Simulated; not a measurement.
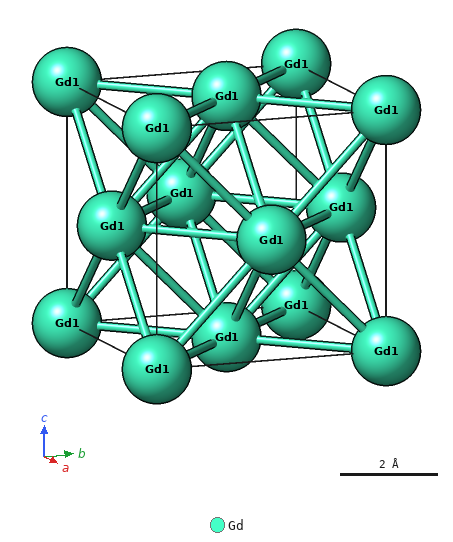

**Figure 1.** The structure (ball-and-stick view of the cell 4 times as large as that of the calculation, set on its symmetry axes, seen slightly off an axis; atoms are numbered from 1 in the order of the input). Near neighbours in the crystal (not all of them lie inside the picture): Gd has 12 Gd at 3.60 Å.

**Two runs on Gd**

System: Gd (Fm-3m, 1 atom in the cell).
Method of the first run: DFT PBE, scalar-relativistic, plane waves, PAW, spin-polarised.

The structure was made by a generator; it need not be a known phase. Text and figures count atoms from 1; the logs count them from 0 in places.

## The input, the first run
```yaml
crystal:
  lattice:
    - [0.0, 2.548129487, 2.548129487]
    - [2.548129487, 0.0, 2.548129487]
    - [2.548129487, 2.548129487, 0.0]
  atoms:
    - { symbol: Gd, position: [0.0, 0.0, 0.0], spin: 7.97 }
basis:
  ecutwfc: 420
  ecutrho_ratio: 4
kpoints:
  mp_grid: { grid: [14, 14, 14] }
hamiltonian:
  xc: pbe
scf:
  occupations: { method: gaussian, width: 0.05 }
output:
  forces: true
  stress: true
  eigenvalues: true
  populations: true
magnetization:
  spin_polarized: true
```

Hardware: 2 threads of an Arm (aarch64) CPU, shared host.

## Output, shortened to warnings, some set-up lines, iterations and results (the first run)
```
Warning: where an SCF of this run starts from atoms to list the orders of its open shells, Gd (site 0, from 0) starts with 6.64 μB on its 4f shell and 0.64 μB on its 5d shell, in the place of the 7.97 μB that the deck gives it: its open shells can hold no more by Hund's first rule. To start from spheres of the given moment, type scf.initial_density.shell_occupations: []
Basis set: ecut = 420 eV, 645 PW (Γ), exchange–correlation on 50×50×50 points (8 copies of the dense FFT grid, shifted against one another)
Symmetry: 48 space group operations
k-points: 104 of 2744
Initial density: superposition of atomic densities (chi_scale 0.1, normalization cell)
[...]
SCF iter   1: F=—  HF=-9331.935624 eV  |F-HF|=—  |Δ(HF+E_count)|=         —  Δρ=2.86e-2 (↑7.97e-3 ↓2.86e-2)  dr2=1.76e-1  dr2_m=9.25e-2  M=7.279 μB ∫|m|=7.279 μB  β_m=0.30  …
SCF iter   2: F=—  HF=-9332.005069 eV  |F-HF|=—  |Δ(HF+E_count)|=   6.94e-2  Δρ=2.40e-2 (↑7.00e-3 ↓2.40e-2)  dr2=1.29e-1  dr2_m=6.61e-2  M=7.293 μB ∫|m|=7.293 μB  β_m=0.39  …
SCF iter   3: F=—  HF=-9332.134326 eV  |F-HF|=—  |Δ(HF+E_count)|=   1.29e-1  Δρ=1.10e-2 (↑2.07e-3 ↓1.10e-2)  dr2=3.35e-2  dr2_m=1.13e-2  M=7.356 μB ∫|m|=7.356 μB  β_m=0.58  …
SCF iter   4: F=—  HF=-9332.170064 eV  |F-HF|=—  |Δ(HF+E_count)|=   3.57e-2  Δρ=2.09e-3 (↑1.65e-3 ↓2.09e-3)  dr2=1.53e-3  dr2_m=4.10e-4  M=7.401 μB ∫|m|=7.401 μB  β_m=0.62  …
SCF iter   5: F=—  HF=-9332.171104 eV  |F-HF|=—  |Δ(HF+E_count)|=   1.04e-3  Δρ=1.23e-3 (↑4.25e-4 ↓1.23e-3)  dr2=2.56e-4  dr2_m=1.81e-4  M=7.410 μB ∫|m|=7.410 μB  β_m=0.73  …
SCF iter   6: F=—  HF=-9332.172164 eV  |F-HF|=—  |Δ(HF+E_count)|=   1.06e-3  Δρ=6.88e-4 (↑2.11e-4 ↓6.88e-4)  dr2=1.05e-4  dr2_m=5.25e-5  M=7.421 μB ∫|m|=7.421 μB  β_m=0.82  …
SCF iter   7: F=—  HF=-9332.172540 eV  |F-HF|=—  |Δ(HF+E_count)|=   3.75e-4  Δρ=1.87e-4 (↑1.12e-4 ↓1.87e-4)  dr2=7.21e-6  dr2_m=5.07e-6  M=7.432 μB ∫|m|=7.432 μB  β_m=0.91  …
SCF iter   8: F=—  HF=-9332.172582 eV  |F-HF|=—  |Δ(HF+E_count)|=   4.23e-5  Δρ=4.36e-5 (↑4.12e-5 ↓4.36e-5)  dr2=1.50e-8  dr2_m=5.40e-7  M=7.441 μB ∫|m|=7.441 μB  β_m=0.96  …
SCF iter   9: F=—  HF=-9332.172585 eV  |F-HF|=—  |Δ(HF+E_count)|=   3.36e-6  Δρ=2.48e-5 (↑2.38e-5 ↓2.48e-5)  dr2=3.22e-8  dr2_m=1.74e-7  M=7.444 μB ∫|m|=7.444 μB  β_m=0.98  …
SCF iter  10: F=—  HF=-9332.172587 eV  |F-HF|=—  |Δ(HF+E_count)|=   1.88e-6  Δρ=7.23e-6 (↑2.93e-6 ↓7.23e-6)  dr2=9.23e-9  dr2_m=6.84e-9  M=7.447 μB ∫|m|=7.447 μB  β_m=0.99  …
SCF iter  11: F=-9332.172587 eV  HF=-9332.172587 eV  |F-HF|=3.88e-9  |Δ(HF+E_count)|=   1.01e-7  Δρ=6.06e-6 (↑1.42e-6 ↓6.06e-6)  dr2=7.76e-9  dr2_m=3.70e-9  M=7.447 μB …
SCF 1 converged in 11 iterations: F = -9332.172587 eV  dr2 = 7.76e-9
SCF converged after 11 iterations
Magnetization: 7.4469 μB (12.7235 up, 5.2765 down)
Absolute magnetization: 7.4469 μB (∫|ρ↑−ρ↓|, with the PAW one-centre terms)
Spin contamination: 0.0066 ħ² per cell (⟨S²⟩ above its minimum at these occupations)
Per-site moments (μB) at R_I (Å): [(7.239982426108259, 1.4864847026692565)]
Free energy (F): -9332.172587 eV
Harris-Foulkes:  -9332.172587 eV  (|F-HF|=3.88e-9)
Internal energy: -9332.169136 eV  (E = F + TS)
E sigma→0 (E₀):  -9332.170862 eV
Entropy (-TS):   -0.003452 eV (-3.452 meV/atom)
Fermi energy:    12.313720 eV
--- Per-component energies (eV) ---
  E_band       = -31.199213
  E_kinetic    = 401.911353
  E_local      = -2119.638623  (includes V_loc(G=0)·N_el)
  E_nonlocal   = 290.270619
  E_hartree    = 876.273956
  E_xc         = -232.577353
  E_vxc        = -252.049010  (∫ρ·V_xc dr)
  E_paw        = -6449.751429  (= ΣΔE_a)
  E_vpaw       = -104.246562  (= ΣTr[D̂ρ^β])
  E_aug_tail   = 0.000000  (compensation charges beyond the density's cutoff)
  E_ewald      = -2098.657659
  E_smearing   = -0.003452  (= −TS)
  E_closure    = 0.000000  (closes the sum)
  Σ components = -9332.172587   (vs F -9332.172587, Δ=0.00e0)
--- Forces (eV/Å), atoms counted from 1 ---
  atom   1  Gd     0.00000000    -0.00000000    -0.00000000
  max |Σ_I F_I| component: 3.49e-32 eV/Å
--- Stress (GPa, compression-positive) ---
       -0.264941       0.000000       0.000000
        0.000000      -0.264941       0.000000
       -0.000000       0.000000      -0.264941
  P = ⅓ Tr σ = -0.2649 GPa (-2.649 kbar)
--- Löwdin populations: 1 site ---
  site symbol       q [e]    m [muB]
     0     Gd     17.9659     7.4377
  spilling = 0.001892 (of n_electrons = 18.000000)
```

For the second run the input was changed thus:
```diff
-    - [0.0, 2.548129487, 2.548129487]
-    - [2.548129487, 0.0, 2.548129487]
-    - [2.548129487, 2.548129487, 0.0]
+    - [0.0, 2.5500089709, 2.5500089709]
+    - [2.5500089709, 0.0, 2.5500089709]
+    - [2.5500089709, 2.5500089709, 0.0]
-    - { symbol: Gd, position: [0.0, 0.0, 0.0], spin: 7.97 }
+    - { symbol: Gd, position: [0.0, 0.0, 0.0], spin: 7.0 }
```

Predict how the results change.

With the same functional and potentials, the second run lies 0.13 meV per atom higher. The volume per atom goes from 33.09 to 33.16 Å³. The number of SCF iterations is the same.

## Output, shortened to warnings, some set-up lines, iterations and results (the second run)
```
Basis set: ecut = 420 eV, 645 PW (Γ), exchange–correlation on 50×50×50 points (8 copies of the dense FFT grid, shifted against one another)
Symmetry: 48 space group operations
k-points: 104 of 2744
Initial density: superposition of atomic densities (chi_scale 0.1, normalization cell)
[...]
SCF iter   1: F=—  HF=-9331.950183 eV  |F-HF|=—  |Δ(HF+E_count)|=         —  Δρ=2.87e-2 (↑8.05e-3 ↓2.87e-2)  dr2=1.72e-1  dr2_m=9.59e-2  M=7.165 μB ∫|m|=7.165 μB  β_m=0.30  …
SCF iter   2: F=—  HF=-9332.011457 eV  |F-HF|=—  |Δ(HF+E_count)|=   6.13e-2  Δρ=2.43e-2 (↑6.98e-3 ↓2.43e-2)  dr2=1.30e-1  dr2_m=6.89e-2  M=7.206 μB ∫|m|=7.206 μB  β_m=0.38  …
SCF iter   3: F=—  HF=-9332.139996 eV  |F-HF|=—  |Δ(HF+E_count)|=   1.29e-1  Δρ=1.07e-2 (↑2.55e-3 ↓1.07e-2)  dr2=3.66e-2  dr2_m=1.10e-2  M=7.325 μB ∫|m|=7.325 μB  β_m=0.61  …
SCF iter   4: F=—  HF=-9332.171181 eV  |F-HF|=—  |Δ(HF+E_count)|=   3.12e-2  Δρ=1.89e-3 (↑1.13e-3 ↓1.89e-3)  dr2=1.51e-3  dr2_m=2.05e-4  M=7.418 μB ∫|m|=7.418 μB  β_m=0.70  …
SCF iter   5: F=—  HF=-9332.172410 eV  |F-HF|=—  |Δ(HF+E_count)|=   1.23e-3  Δρ=6.65e-4 (↑3.63e-4 ↓6.65e-4)  dr2=3.69e-4  dr2_m=2.83e-5  M=7.432 μB ∫|m|=7.432 μB  β_m=0.70  …
SCF iter   6: F=—  HF=-9332.172433 eV  |F-HF|=—  |Δ(HF+E_count)|=   2.23e-5  Δρ=2.77e-4 (↑2.77e-4 ↓1.90e-4)  dr2=3.00e-5  dr2_m=5.65e-6  M=7.439 μB ∫|m|=7.439 μB  β_m=0.85  …
SCF iter   7: F=—  HF=-9332.172448 eV  |F-HF|=—  |Δ(HF+E_count)|=   1.56e-5  Δρ=7.11e-5 (↑7.11e-5 ↓6.58e-5)  dr2=1.29e-6  dr2_m=1.12e-6  M=7.443 μB ∫|m|=7.443 μB  β_m=0.93  …
SCF iter   8: F=—  HF=-9332.172452 eV  |F-HF|=—  |Δ(HF+E_count)|=   3.48e-6  Δρ=3.97e-5 (↑3.97e-5 ↓2.95e-5)  dr2=3.31e-7  dr2_m=2.94e-7  M=7.445 μB ∫|m|=7.445 μB  β_m=0.96  …
SCF iter   9: F=—  HF=-9332.172453 eV  |F-HF|=—  |Δ(HF+E_count)|=   1.65e-6  Δρ=1.70e-5 (↑1.70e-5 ↓1.49e-5)  dr2=3.52e-8  dr2_m=7.28e-8  M=7.447 μB ∫|m|=7.447 μB  β_m=0.98  …
SCF iter  10: F=—  HF=-9332.172454 eV  |F-HF|=—  |Δ(HF+E_count)|=   6.12e-7  Δρ=7.72e-6 (↑5.09e-6 ↓7.72e-6)  dr2=8.05e-9  dr2_m=1.08e-8  M=7.448 μB ∫|m|=7.448 μB  β_m=0.99  …
SCF iter  11: F=-9332.172454 eV  HF=-9332.172454 eV  |F-HF|=1.67e-9  |Δ(HF+E_count)|=   1.24e-7  Δρ=4.32e-6 (↑2.45e-6 ↓4.32e-6)  dr2=4.54e-9  dr2_m=2.42e-9  M=7.449 μB …
SCF 1 converged in 11 iterations: F = -9332.172454 eV  dr2 = 4.54e-9
SCF converged after 11 iterations
Magnetization: 7.4486 μB (12.7243 up, 5.2757 down)
Absolute magnetization: 7.4486 μB (∫|ρ↑−ρ↓|)
Spin contamination: 0.0067 ħ² per cell (⟨S²⟩ above its minimum at these occupations)
Per-site moments (μB) at R_I (Å): [(7.241117656010617, 1.4875811242131838)]
Free energy (F): -9332.172454 eV
Harris-Foulkes:  -9332.172454 eV  (|F-HF|=1.67e-9)
Internal energy: -9332.168967 eV  (E = F + TS)
E sigma→0 (E₀):  -9332.170710 eV
Entropy (-TS):   -0.003487 eV (-3.487 meV/atom)
Fermi energy:    12.282824 eV
--- Per-component energies (eV) ---
  E_band       = -31.808350
  E_kinetic    = 401.861012
  E_local      = -2122.099300  (includes V_loc(G=0)·N_el)
  E_nonlocal   = 290.288424
  E_hartree    = 877.207915
  E_xc         = -232.555493
  E_vxc        = -252.019417  (∫ρ·V_xc dr)
  E_paw        = -6449.760683  (= ΣΔE_a)
  E_vpaw       = -104.258556  (= ΣTr[D̂ρ^β])
  E_aug_tail   = 0.000000  (compensation charges beyond the density's cutoff)
  E_ewald      = -2097.110843
  E_smearing   = -0.003487  (= −TS)
  E_closure    = 0.000000  (closes the sum)
  Σ components = -9332.172454   (vs F -9332.172454, Δ=0.00e0)
--- Forces (eV/Å), atoms counted from 1 ---
  atom   1  Gd     0.00000000     0.00000000    -0.00000000
  max |Σ_I F_I| component: 9.45e-32 eV/Å
--- Stress (GPa, compression-positive) ---
       -0.331428       0.000000       0.000000
        0.000000      -0.331428       0.000000
       -0.000000       0.000000      -0.331428
  P = ⅓ Tr σ = -0.3314 GPa (-3.314 kbar)
--- Löwdin populations: 1 site ---
  site symbol       q [e]    m [muB]
     0     Gd     17.9657     7.4392
  spilling = 0.001906 (of n_electrons = 18.000000)
```

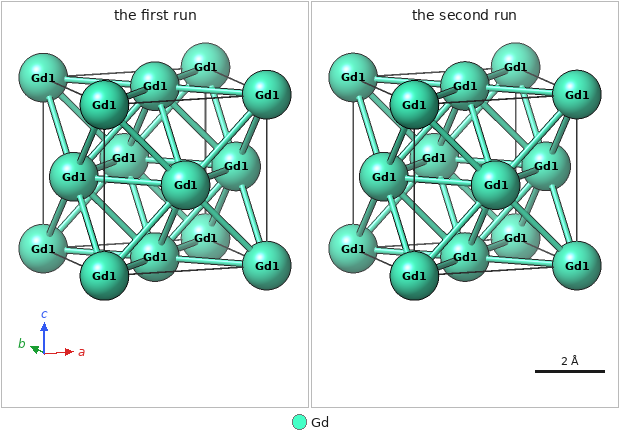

**Figure 2.** The two input geometries at one scale (ball-and-stick view of the cell 4 times as large as that of the calculation, set on its symmetry axes, seen at an oblique angle). No atom moves by more than 0.005 Å relative to the cell. Cell: a = b = c 5.096 → 5.100 Å (+0.1 %). Volume +0.2 %.

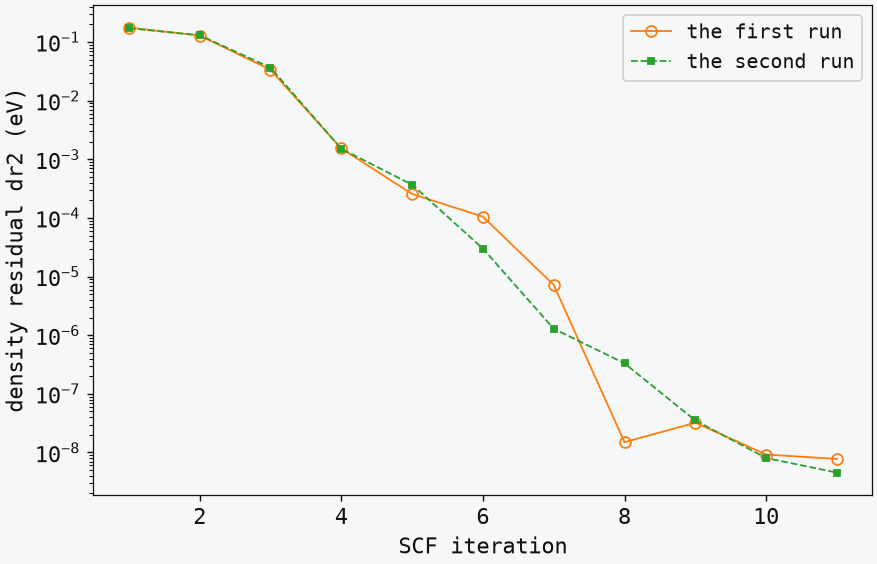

**Figure 3.** Convergence of the two runs: density residual dr2 against the SCF iteration. The first run takes 11 iterations in all, and the second run takes 11.

## The two runs side by side

| quantity | the first run | the second run |
| --- | --- | --- |
| outcome | converged | converged |
| free energy per atom (eV) | −9332.1726 | −9332.1725 |
| energy per atom, smearing taken to zero (eV) | −9332.1709 | −9332.1707 |
| net moment of the cell (μB) | 7.45 | 7.45 |
| absolute moment of the cell (μB) | 7.45 | 7.45 |
| pressure (GPa) | −0.26 | −0.33 |
| volume per atom (Å³) | 33.09 | 33.16 |
| largest force (eV/Å) | 0.000 | 0.000 |
| SCF iterations | 11 | 11 |
| irreducible k-points | 104 | 104 |
| plane waves at Γ | 645 | 645 |
| wall time (shared host) | 9.7 s | 9.4 s |
